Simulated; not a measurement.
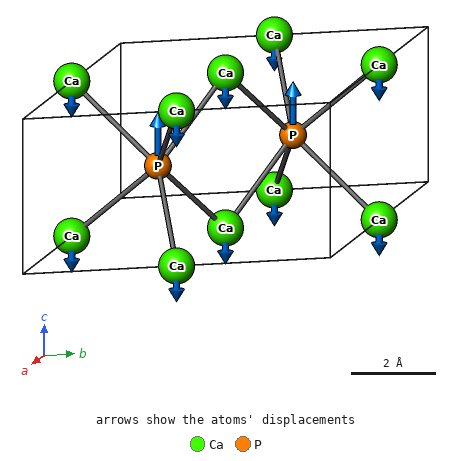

One vibrational mode of solid Ca$_{3}$P$_{2}$ (a generated structure) at the zone centre. The blue arrows are the displacements of the atoms (eigenvector over the root of the mass), of arbitrary overall length and sign. Style: ball-and-stick. Shown: the cell of the calculation, slightly off an axis.

Method: DFT PBE, scalar-relativistic, plane waves, PAW.

Input
```yaml
crystal:
  lattice:
    - [7.4873508209, 0.0, 0.0]
    - [-3.7436754104, 6.4842360179, 0.0]
    - [0.0, 0.0, 3.8205732946]
  atoms:
    - { symbol: Ca, position: [0.5, 0.5, 0.0] }
    - { symbol: Ca, position: [0.0, 0.5, 0.0] }
    - { symbol: Ca, position: [0.5, 0.0, 0.0] }
    - { symbol: P, position: [0.3333333333, 0.6666666667, 0.5] }
    - { symbol: P, position: [0.6666666667, 0.3333333333, 0.5] }
basis:
  ecutwfc: 420
kpoints:
  mp_grid: { grid: [6, 6, 10] }
hamiltonian:
  xc: pbe
scf:
  occupations: { method: fermi_dirac, width: 0.15 }
output:
  eigenvalues: true
phonons:
  method: dfpt
  eigenvectors: true
  qmesh: [1, 1, 2]
  temperatures: { t_max: 1000, t_step: 100 }
  qpath:
    path:
      - [[0.0, 0.0, 0.0], [0.5, 0.0, 0.0], [0.33333333, 0.33333333, 0.0], [0.0, 0.0, 0.0], [0.0, 0.0, 0.5], [0.5, 0.0, 0.5], [0.33333333, 0.33333333, 0.5], [0.0, 0.0, 0.5]]
      - [[0.5, 0.0, 0.5], [0.5, 0.0, 0.0]]
      - [[0.33333333, 0.33333333, 0.5], [0.33333333, 0.33333333, 0.0]]
    npoints: 8
```

Run as
```bash
dft run input.yaml --threads 1 --pin off --max-ram 2560MiB --backend cpu --events-out ev --progress --plain --runs-dir out
```

The frequencies depend somewhat on the k-mesh and the smearing.

> Describe the mode and give its frequency.

This is the A₂u mode at 30.8 meV, optical level 7 of 8, counted from below, infrared-active by symmetry. The P sublattice moves against the Ca sublattice, along c; the kinetic energy is shared as P 66 %, Ca 34 %. In this calculation the crystal has no gap, so free carriers would screen its infrared response.

Time and hardware: the PBE phonon run behind this took 6 min on one thread of Arm Neoverse V2, with a peak memory of 1.6 GiB. The host was shared, so the time is rough. The program was a development build.
